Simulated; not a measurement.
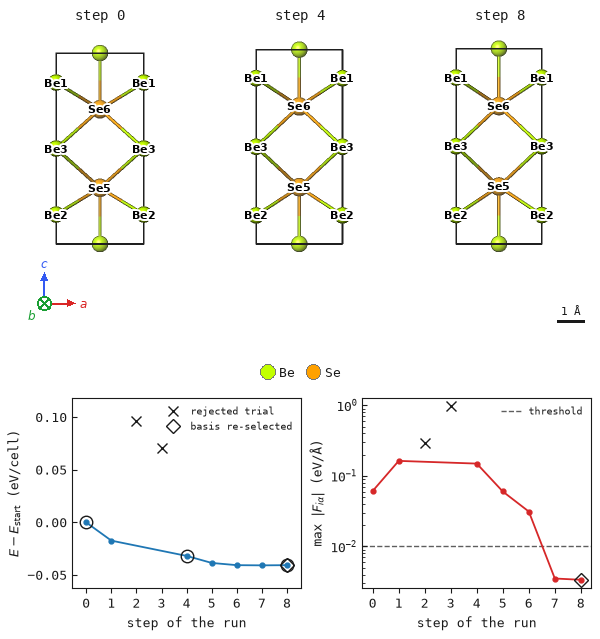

Frames of a relaxation of solid Be$_{2}$Se (a generated structure, set up in P4/mmm), marked on the history of the run. The picture is a ball-and-stick view of the cell of the calculation, seen along the b axis.

Computed with DFT PBE, scalar-relativistic, plane waves, PAW.

The input:
```yaml
crystal:
  lattice:
    - [3.3263501579, 0.0, 0.0]
    - [0.0, 3.3263501579, 0.0]
    - [0.0, 0.0, 7.2308454917]
  atoms:
    - { symbol: Be, position: [0.0, 0.0, 0.8458573722] }
    - { symbol: Be, position: [0.0, 0.0, 0.1541426278] }
    - { symbol: Be, position: [0.0, 0.0, 0.5] }
    - { symbol: Be, position: [0.5, 0.5, 0.0] }
    - { symbol: Se, position: [0.5, 0.5, 0.2941188885] }
    - { symbol: Se, position: [0.5, 0.5, 0.7058811115] }
basis:
  ecutwfc: 420
kpoints:
  mp_grid: { grid: [12, 12, 6] }
hamiltonian:
  xc: pbe
scf:
  occupations: { method: gaussian, width: 0.1 }
output:
  forces: true
  stress: true
  eigenvalues: true
relax:
  adjacent_minimum: "off"
  f_tol: 0.01
  max_steps: 80
  cell: { stress_tol: 0.05 }
```

Launched with:
```bash
dft run input.yaml --threads 1 --pin off --max-ram 2560MiB --backend cpu --events-out ev --progress --plain --runs-dir out
```

What happens along the run?

The largest moves relative to the cell, 0.046 Å, are those of Be1 and Be2. Be2 goes along −c. By element the largest moves are Be 0.046 Å, Se 0.001 Å. The drawn cell changes as follows: a = b 3.326 → 3.245 Å (−2.4 %), c 7.231 → 7.400 Å (+2.3 %); the volume changes by −2.6 %. Among the contacts that change: Be4–Se5 2.127 → 2.177 Å, Be3–Se5 2.784 → 2.754 Å, Be1–Se6 2.561 → 2.538 Å. Bond angles that change, for instance: Se5–Be2–Se5 133.4° → 129.5°, Be2–Se5–Be2 133.4° → 129.5°. The space group stays P4/mmm (No. 123). The energy falls by 40.6 meV per cell of the calculation in 5 accepted moves (8 points after the start). Largest force component: 0.061 eV/Å at the start, 0.0034 eV/Å at the end. Pressure: −0.67 GPa at the start and −0.01 GPa at the end. The line search rejected the trial steps at points 2, 3 of the run, counted from 0. At 1 point the geometry stayed and the basis and grid were re-selected for the new cell (energy shift of 0.2 meV per cell of the calculation at most each time). Cost: 77 s on 1 thread of AMD EPYC 7R43 64-Core Processor (Zen 3), with other jobs on the host, peak memory 0.54 GiB. Energy changes below include the shifts from bases selected anew. From step 0 to 4: Be atoms move most (0.05 Å), volume −1.4 %, energy −31.8 meV per cell of the calculation. From step 4 to 8: volume −1.2 %, energy −8.8 meV per cell of the calculation.

```csv
step,"E − E(0), meV/atom","largest force component, eV/Å","pressure, GPa","volume, Å³/atom",note
0,0.00,0.0612,-0.67,13.334,
1,-2.88,0.1632,0.04,13.140,
2,16.09,0.2912,2.06,12.559,rejected
3,11.84,0.9643,-3.04,13.429,rejected
4,-5.30,0.1494,-0.36,13.145,
5,-6.42,0.0601,0.24,12.926,
6,-6.77,0.0313,-0.05,12.998,
7,-6.80,0.0035,0.00,12.991,
8,-6.77,0.0034,-0.01,12.991,"same geometry, new basis"
```
